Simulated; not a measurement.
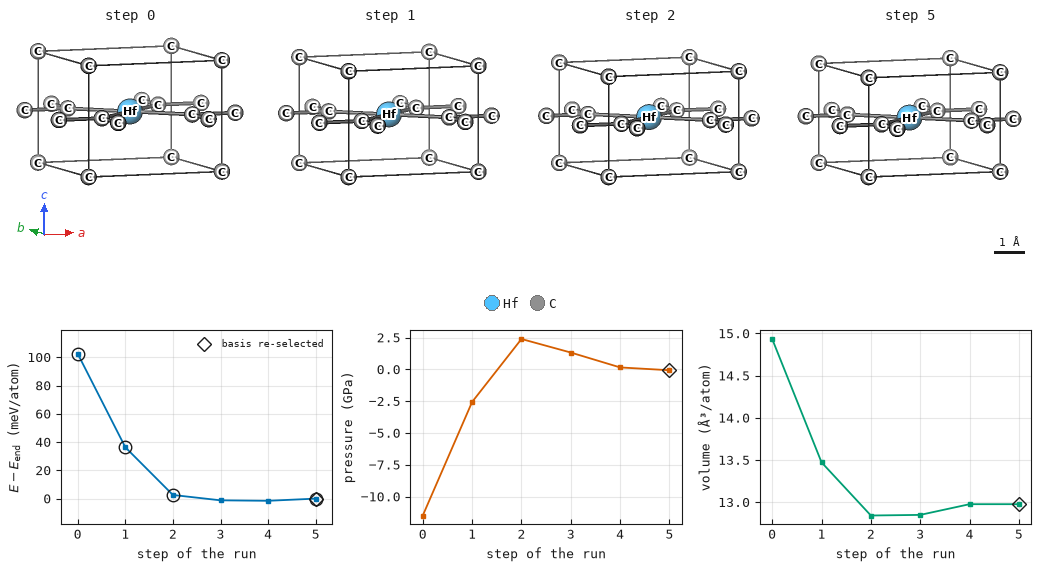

Frames of a relaxation of solid HfC5 (a generated structure, set up in P4/mmm) (coarse preliminary run), marked on the history of the run. The picture is a ball-and-stick view of the cell of the calculation, seen slightly off an axis.

The calculation used DFT PBE, scalar-relativistic, plane waves, PAW.

Input file:
```yaml
crystal:
  lattice:
    - [4.85179269, 0.0, 0.0]
    - [0.0, 4.85179269, 0.0]
    - [0.0, 0.0, 3.80653353]
  atoms:
    - { symbol: Hf, position: [0.5, 0.5, 0.5] }
    - { symbol: C, position: [0.83864047, 0.83864047, 0.5] }
    - { symbol: C, position: [0.16135953, 0.16135953, 0.5] }
    - { symbol: C, position: [0.16135953, 0.83864047, 0.5] }
    - { symbol: C, position: [0.83864047, 0.16135953, 0.5] }
    - { symbol: C, position: [0.0, 0.0, 0.0] }
basis:
  ecutwfc: 420
kpoints:
  mp_grid: { grid: [4, 4, 4] }
hamiltonian:
  xc: pbe
scf:
  occupations: { method: gaussian, width: 0.1 }
  lower_state_search: "off"
output:
  forces: true
  stress: true
  eigenvalues: true
relax:
  adjacent_minimum: "off"
  f_tol: 0.04
  max_steps: 70
  cell: { stress_tol: 0.4 }
```

Run as
```bash
dft run input.yaml --threads 1 --pin off --max-ram 2048MiB --backend cpu --events-out ev --progress --plain --runs-dir out
```

Question: What happens along the run?

Answer: Over 4 accepted moves (5 points after the start) the energy falls by 103 meV per atom. The largest force component goes from 1.1 to 0.015 eV/Å. The pressure goes from −11.49 to −0.07 GPa. At 1 point the geometry stayed and the basis and grid were re-selected for the new cell (energy shift of 1.5 meV per atom at most each time). The largest moves relative to the cell, 0.022 Å, are those of C2, C3, C4 and C5. C3 goes along [−1 −1 0]. Hf stays in place. The drawn cell changes as follows: a = b 4.852 → 4.788 Å (−1.3 %), c 3.807 → 3.396 Å (−10.8 %); the volume changes by −13.1 %. Near-neighbour distances that change, for instance: Hf1–Hf1 3.807 → 3.396 Å, C2–C4 1.566 → 1.514 Å, Hf1–C2 2.324 → 2.315 Å. The space group stays P4/mmm (No. 123). Cost: 19 s on 1 thread of Arm Neoverse V2, on a shared host, peak memory 0.37 GiB. Energy changes below include the shifts from bases selected anew. From step 0 to 1: volume −9.8 %, energy −66.2 meV per atom. From step 1 to 2: C atoms move most (0.02 Å), volume −4.7 %, energy −33.7 meV per atom. From step 2 to 5: volume +1.0 %, energy −2.6 meV per atom.

Limits of the set-up: the k-point mesh may be coarse for a cell with partly filled bands.
